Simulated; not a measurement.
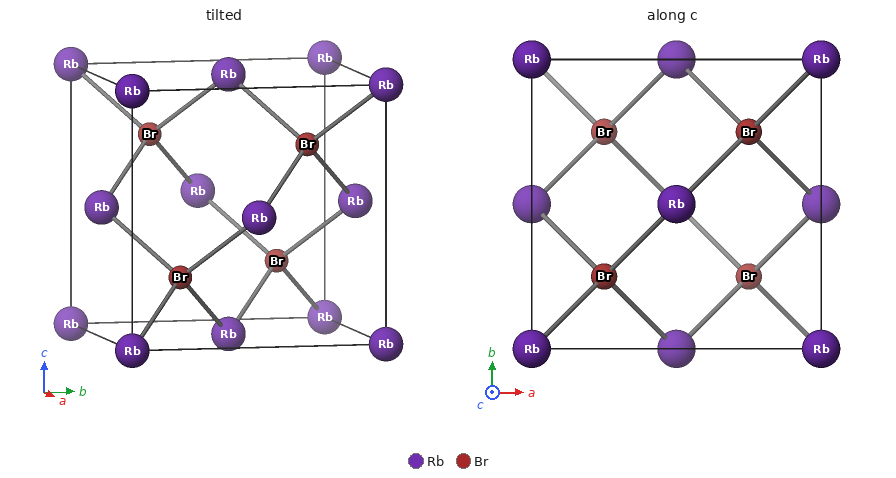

Ball-and-stick representation of a periodic structure, projected slightly off an axis and along the c axis. The parallelepiped is the conventional unit cell.

RbBr, zinc blende (sphalerite type), space group F-43m (No. 216), a = 7.739 Å, b = 7.739 Å, c = 7.739 Å, α = 90.00°, β = 90.00°, γ = 90.00°. The structure comes from a structure type filled with these elements by a generator (whether the compound takes this form wasn't checked). Earlier steps of the study, as a rule a relaxation of our own, may have changed the cell and positions, so they can lie some per cent off the listed ones. It went into a calculation with the program.

This one geometry was computed with an electronic-structure code (DFT, plane waves, PAW) at three levels of theory: r2SCAN, PBE and HSE06. It was relaxed beforehand with r2SCAN.

Question: How does the band gap change with the level of theory?

Answer: PBE: a gap of 4.07 eV, indirect; r2SCAN: a gap of 4.65 eV, indirect; HSE06: a gap of 5.17 eV, indirect.

Question: Collect the results in a table.

Answer:
| level | cutoff (eV) | k-mesh of the run's cell | gap (eV) | pressure (GPa) |
| --- | --- | --- | --- | --- |
| r2SCAN | 500 | 6×6×6 | 4.65 | 0.0 |
| PBE | 420 | 6×6×6 | 4.07 | 0.2 |
| HSE06 | 420 | 4×4×4 | 5.17 | 0.1 |

Gaps are taken on the k-mesh or band path of each run.

Wall-clock times with 2 atoms in the input: PBE single point, 1.2 s; r2SCAN single point, 3.1 s; HSE06 single point, 20 s. They ran on 4 threads of Arm Neoverse V1. Launch command: `dft run input.yaml --threads 4 --pin off --max-ram 4608MiB --backend cpu --events-out ev --progress --plain --runs-dir out`. This isn't a like-for-like benchmark. The hosts were shared, and the program was a development build.
